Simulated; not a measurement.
System: HfH2, space group Fd-3m, 6 atoms in the cell, a structure borrowed from another compound.

```xyz
6
Lattice="0.0000 3.2195 3.2195 3.2195 0.0000 3.2195 3.2195 3.2195 0.0000" Properties=species:S:1:pos:R:3 pbc="T T T"
H     4.0244    4.0244    4.0244
H     4.0244    2.4146    2.4146
H     2.4146    2.4146    4.0244
H     2.4146    4.0244    2.4146
Hf    0.0000    0.0000    0.0000
Hf    1.6098    1.6098    1.6098
```

Method: DFT with PBEsol, PAW plane waves, no spin polarisation, 9×9×9 k mesh, 420 eV cutoff.

What does the calculation give for the electronic structure? The path is Γ–X–U–K–Γ–L–W–X.

A metal: bands cross the Fermi level along this path. The last band that the electron count would fill rises to 0.25 eV above the Fermi level between K and Γ, leaving holes there, and the next band dips to 0.20 eV below it at L, holding electrons: an overlap of 0.45 eV. At X the nearest levels lie 1.62 eV below and 0.13 eV above the Fermi level. The density of states at the Fermi level isn't well fixed here: it changes fast, and within 0.3 eV it runs from 3 to 7.1 per eV and cell.

The structure was built from a prototype or by substitution, so it need not be a known phase. The cell is at −7 GPa in this functional. Spin-orbit coupling is left out, which matters for Hf.

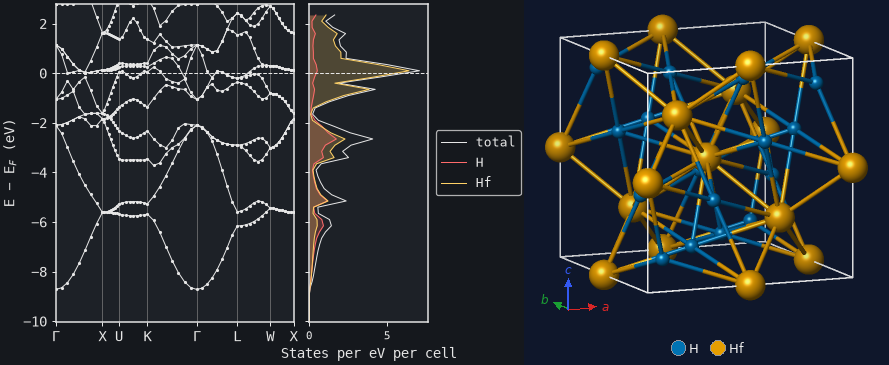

Band structure and density of states, beside the structure. Energies are counted from the Fermi level. The path runs straight from each named point to the next. The partial curves are projected on Löwdin-orthogonalised atomic shells.

Time and hardware: the run behind this (6 atoms in its input) needed 67 s (wall time) on one thread (processor not recorded). The program was a development build.
